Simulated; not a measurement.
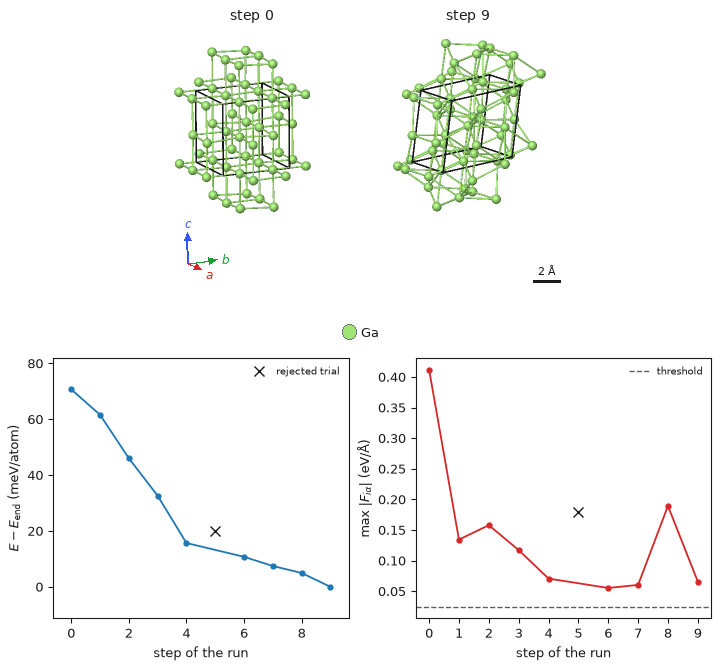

First and last geometry of a relaxation of solid Ga (a generated structure, set up in P1) (coarse preliminary run), with the history of the run. A ball-and-stick model of the cell of the calculation, seen slightly off an axis.

Theory: DFT PBE, scalar-relativistic, plane waves, PAW. Set-up: plane-wave cutoff 420 eV; k-point mesh 4 × 4 × 4; occupations gaussian; smearing width 0.2 eV; no spin polarisation; cell and atoms relaxed; force threshold 0.025 eV/Å; at most 60 steps.

Q: Did the run converge, and what did it change?

A: The run was cut off at its time limit before the relaxation converged, so the last structure is only a point on the way. Over 8 accepted moves (9 points after the start) the energy falls by 70.7 meV per atom. Largest force component: 0.41 eV/Å at the start, 0.066 eV/Å at the end. The pressure goes from 0.31 to 0.02 GPa. The line search rejected the trial step at point 5 of the run, counted from 0. The atom that moves furthest relative to the cell is a Ga atom (0.62 Å along [−1 2 3]). The drawn cell changes as follows: a 5.550 → 5.344 Å (−3.7 %), b 5.354 → 5.483 Å (+2.4 %), c 5.454 → 5.493 Å (+0.7 %), α 88.0° → 73.8°, β 91.2° → 87.3°, γ 90.4° → 81.7°; the volume changes by −5.6 %. Near-neighbour distances that change, for instance: Ga–Ga 3.895 → 2.948 Å, Ga–Ga 3.899 → 2.964 Å, Ga–Ga 3.758 → 2.842 Å, Ga–Ga 3.769 → 2.858 Å. Bond angles that change, for instance: Ga–Ga–Ga 179.1° → 132.2°, Ga–Ga–Ga 176.7° → 131.7°, Ga–Ga–Ga 88.8° → 57.7°. The space group stays P1 (No. 1).

The PBE cell relaxation behind this (8 atoms in its input) was stopped at its time limit after 9.7 min of wall time on one thread of Arm Neoverse V2, with a peak memory of 0.52 GiB. The command was `dft run input.yaml --threads 1 --pin off --max-ram 2560MiB --backend cpu --events-out ev --progress --plain --runs-dir out`. The host was shared with other jobs. The program was a development build.
